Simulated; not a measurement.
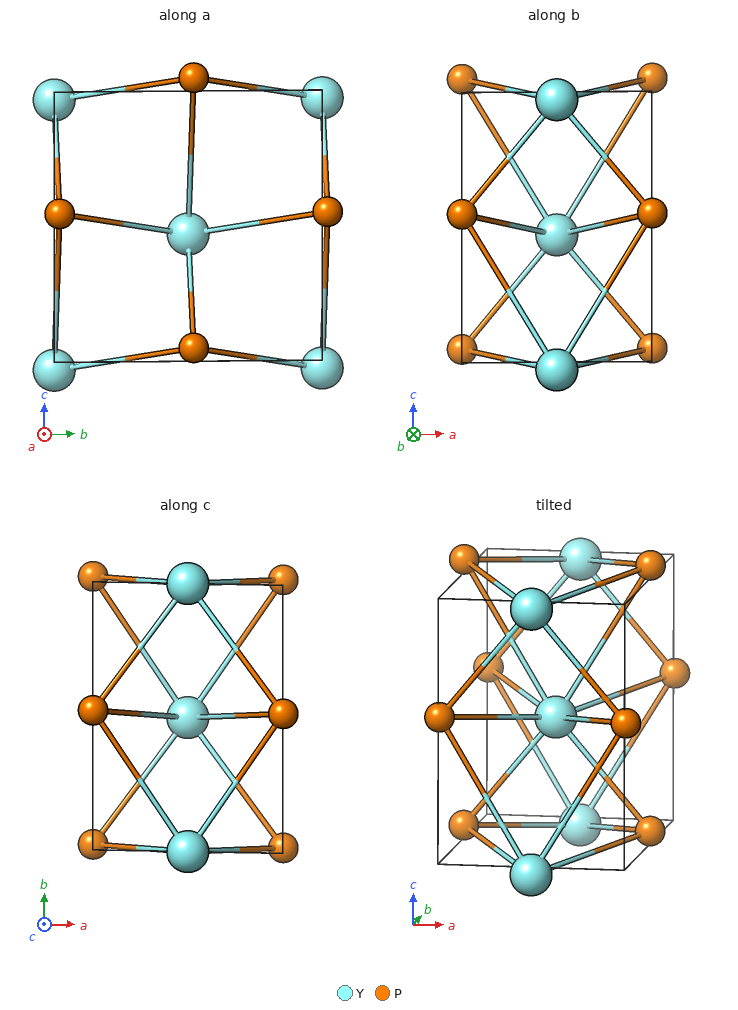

Drawn in the ball-and-stick manner and seen along the a axis, along the b axis, along the c axis and slightly off an axis. One drawn cell (a repeat of the simulation cell) is framed, with atoms on its boundary repeated.

Lattice parameters: a = 3.469 Å, b = 4.888 Å, c = 4.928 Å, α = 89.52°, β = 89.62°, γ = 91.05°. Put a along x and b in the xy plane.

> Write the structure as a POSCAR file, with free fractional coordinates to two decimals.

```
Y P
1.0
     3.469    0.000    0.000
    -0.090    4.887    0.000
     0.033    0.042    4.928
Y P
2 2
Direct
  0.50 0.50 0.47
  0.50 0.00 0.97
  0.00 0.52 0.05
  0.00 0.02 0.55
```

The cell started as a structure type filled with these elements by a generator (whether the compound takes this form wasn't checked). The cell was then strained or its atoms displaced on purpose. An electronic-structure calculation with the program was run on it.

At this level of theory the run's own cell isn't at rest (compressed, at 5 GPa and force components up to 0.7 eV/Å), so its distances can differ from those at equilibrium, the more so the softer the solid.

The PBE single point behind this (2 atoms in its input) took 11 s on 2 threads of Arm Neoverse V2, with a peak memory of 0.57 GiB. Launch command: `dft run input.yaml --threads 2 --pin off --max-ram 2662MiB --backend cpu --events-out ev --progress --plain --runs-dir out`. The host was shared, and the program was a development build.
